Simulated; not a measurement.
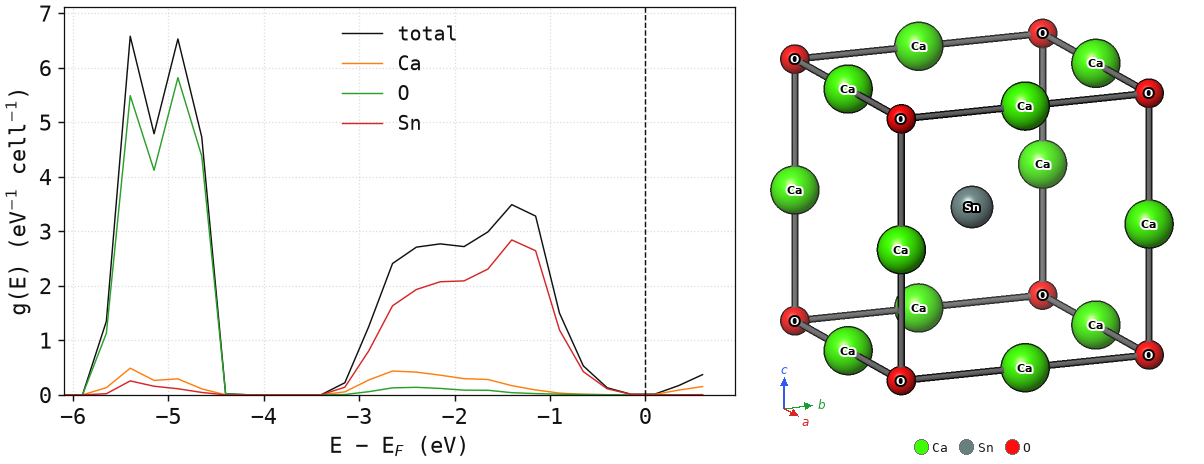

Density of states, beside the structure. Energies are counted from the Fermi level. The partial curves are projected on Löwdin-orthogonalised atomic shells; they sum to less than the total at higher energies, where shells without a projector contribute.

System: Ca$_{3}$SnO, space group Pm-3m (No. 221), 5 atoms in the cell.

```yaml
crystal:
  lattice:
    - [4.81380, 0.00000, 0.00000]
    - [0.00000, 4.81380, 0.00000]
    - [0.00000, 0.00000, 4.81380]
  atoms:
    - { symbol: Ca, position: [0.50000, 0.00000, 0.00000] }
    - { symbol: Ca, position: [0.00000, 0.50000, 0.00000] }
    - { symbol: Ca, position: [0.00000, 0.00000, 0.50000] }
    - { symbol: Sn, position: [0.50000, 0.50000, 0.50000] }
    - { symbol: O, position: [0.00000, 0.00000, 0.00000] }
```

Method: DFT with r2SCAN, PAW plane waves, no spin polarisation, 5×5×5 k mesh, 500 eV cutoff.

Question: Where is the tallest peak in the window, and which states make it?

Answer: The tallest peak in the window is at −5.4 eV; by projected weight it is O (90 %).

The structure was built from a prototype or by substitution, so it need not be a known phase.

The run behind this (5 atoms in its input) took 41 s of wall time on one thread (processor not recorded). The program was a development build.
